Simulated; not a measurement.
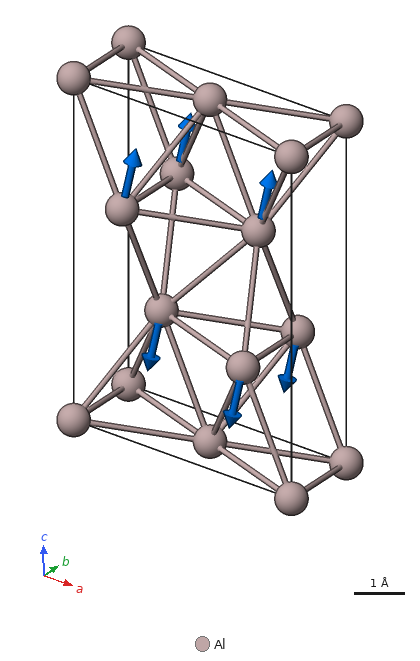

One vibrational mode of crystalline Al (a generated structure) at the zone centre. The blue arrows are the displacements of the atoms (eigenvector over the root of the mass), of arbitrary overall length and sign. Style: ball-and-stick. Shown: the conventional cell (2 times the calculation's cell), slightly off an axis. Lengths and directions refer to the drawn axes.

Theory: DFT PBE, scalar-relativistic, plane waves, PAW.

Input
```yaml
crystal:
  lattice:
    - [2.8532480107, -0.0887678912, -0.1372756586]
    - [-1.3465711904, 2.5173399416, 0.1206257176]
    - [-1.1199826323, -0.9407439784, 7.0943500339]
  atoms:
    - { symbol: Al, position: [0.5549914411, 0.7775036151, 0.3323118231] }
    - { symbol: Al, position: [0.4450085589, 0.2224963849, 0.6676881769] }
    - { symbol: Al, position: [0.0, 0.0, 0.0] }
basis:
  ecutwfc: 420
kpoints:
  mp_grid: { grid: [18, 18, 8] }
hamiltonian:
  xc: pbe
scf:
  occupations: { method: fermi_dirac, width: 0.15 }
output:
  eigenvalues: true
phonons:
  method: dfpt
  eigenvectors: true
```

Run as
```bash
dft run input.yaml --threads 1 --pin off --max-ram 2560MiB --backend cpu --events-out ev --progress --plain --runs-dir out
```

The frequencies depend somewhat on the k-mesh and the smearing.

Question: Describe the mode and give its frequency.

Answer: This is the A_g mode at 265 cm⁻¹, optical level 3 of 4, counted from below (close levels taken together), Raman-active by symmetry. The Al (2a) atoms stay at rest; all motion is along [1 0 3]; atoms of one kind move against one another, with no net shift of their sublattice.

Cost: the PBE phonon run behind this needed 3.4 min of wall time on one thread of Arm Neoverse V2, with a peak memory of 1.7 GiB. The host was shared, so the time is rough. The program was a development build.
